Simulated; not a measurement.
LiCl

The calculation's input:

```
crystal:
  lattice:
    - [3.627133, 0.0, 0.0]
    - [-1.813566, 3.141189, 0.0]
    - [0.0, 0.0, 8.884624]
  atoms:
    - { symbol: Li, position: [0.0, 0.0, 0.0] }
    - { symbol: Cl, position: [0.66666667, 0.33333333, 0.16666667] }
    - { symbol: Li, position: [0.33333333, 0.66666667, 0.33333333] }
    - { symbol: Cl, position: [0.0, 0.0, 0.5] }
    - { symbol: Li, position: [0.66666667, 0.33333333, 0.66666667] }
    - { symbol: Cl, position: [0.33333333, 0.66666667, 0.83333333] }
basis:
  ecutwfc: 420
kpoints:
  mp_grid: { grid: [9, 9, 4] }
hamiltonian:
  xc: pbe
scf:
  occupations: { method: gaussian, width: 0.02 }
output:
  forces: true
  stress: true
  eigenvalues: true
  write_density: true
  write_potential: true
  elf: true
  volumetric_format: npy
relax:
  adjacent_minimum: "off"
  f_tol: 0.005
  max_steps: 80
  cell: { stress_tol: 0.05 }
```

Command:

```sh
dft run input.yaml --threads 1 --pin off --max-ram 2560MiB --backend cpu --events-out ev --progress --plain --runs-dir out
```

The fields are those of the relaxed geometry.

Space group Fm-3m; a generated structure, not necessarily the stable one.

Computed with DFT PBE, scalar-relativistic, plane waves, PAW.

> Predict the valence pseudo-density and electron localisation function between the atoms.

Li–Cl (2.58 Å): ρ is about 0.21 e/Å³ halfway; the ELF peaks at about 0.90 in the valence shell of Cl, 0.8 Å from its nucleus, and falls to about 0 next to Li; an ionic contact with no shared pair.

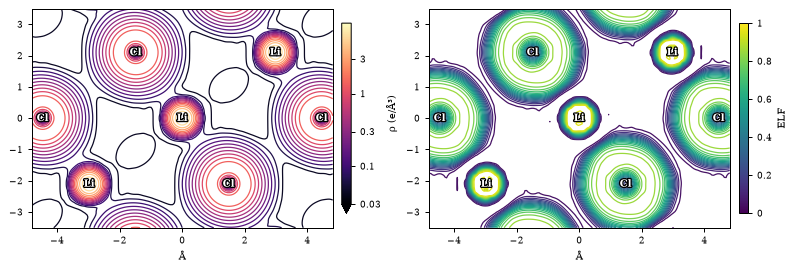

Computed valence pseudo-density and electron localisation function on the (110) plane of the calculation cell, in this order. 

In a PAW calculation such maps are meaningful between the atoms, not at the nuclei.

Timing: the PBE cell relaxation behind this (6 atoms in its input) took 14 s of wall time on one thread of Intel Xeon Platinum 8375C (Ice Lake), with a peak memory of 0.44 GiB. The host was shared with other jobs. The program was a development build.
